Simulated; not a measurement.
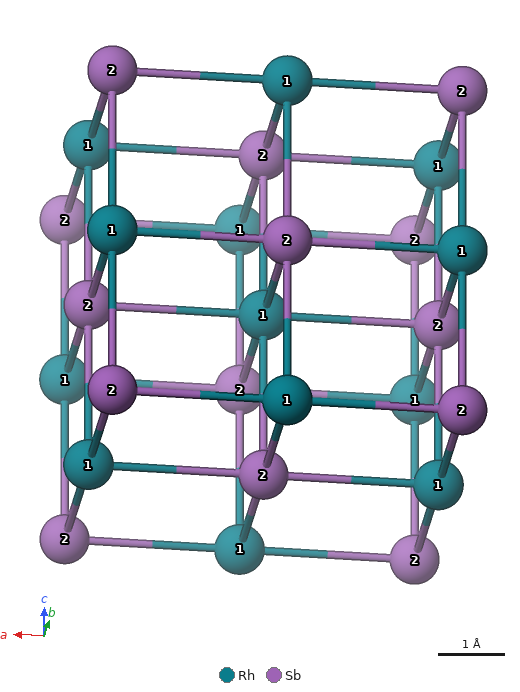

This is crystalline SbRh (built on the rocksalt type). A ball-and-stick model of the conventional cell (4 times the calculation's cell), seen from a free direction. Lengths and directions refer to the drawn axes.

These are results of an electronic-structure code, DFT r2SCAN, scalar-relativistic, plane waves, PAW, not measurements. (plane-wave cutoff 500 eV; k-point mesh 12 × 12 × 12; occupations gaussian; smearing width 0.05 eV; no spin polarisation)

Now this is done to it. All lengths are scaled by +2.3 % (volume +7.0 %), the atoms keeping their fractional coordinates. No relaxation follows.

Input file:
```yaml
crystal:
  lattice:
    - [0.0, 2.7540964672, 2.7540964672]
    - [2.7540964672, 0.0, 2.7540964672]
    - [2.7540964672, 2.7540964672, 0.0]
  atoms:
    - { symbol: Rh, position: [0.5, 0.5, 0.5] }
    - { symbol: Sb, position: [0.0, 0.0, 0.0] }
basis:
  ecutwfc: 500
  ecutrho_ratio: 4
kpoints:
  mp_grid: { grid: [12, 12, 12] }
hamiltonian:
  xc: r2scan
scf:
  occupations: { method: gaussian, width: 0.05 }
output:
  forces: true
  stress: true
  eigenvalues: true
```

Run as
```bash
dft run input.yaml --threads 2 --pin off --max-ram 2662MiB --backend cpu --events-out ev --progress --plain --runs-dir out
```

### Predict the response.

It costs 34.8 meV per atom. Pressure: 0.0 GPa before, −7.7 GPa after. All forces vanish by symmetry. Both are metals. Near-neighbour distances before and after: Rh–Sb 2.693 → 2.754 Å. The space group stays Fm-3m (No. 225).

The changed structure in the same view:

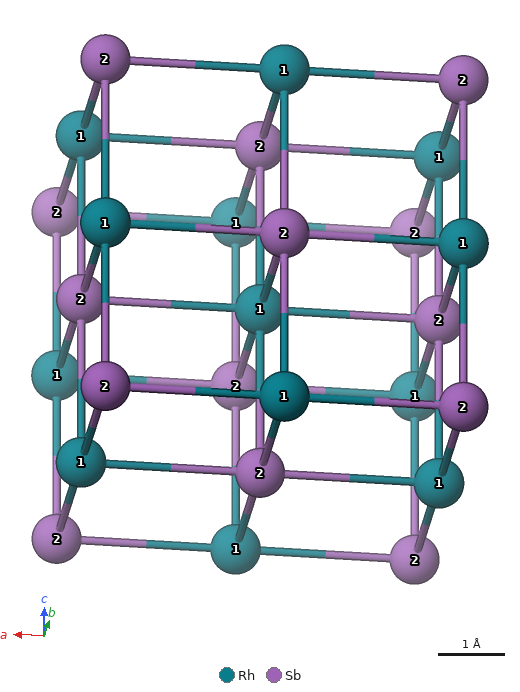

Of two timed runs behind this (r2SCAN single point; inputs of 2 atoms), the shorter took 6.2 s of wall time and the longer 6.5 s, on 2 threads of Arm Neoverse N1. The hosts were shared, so the times are rough. The program was a development build.
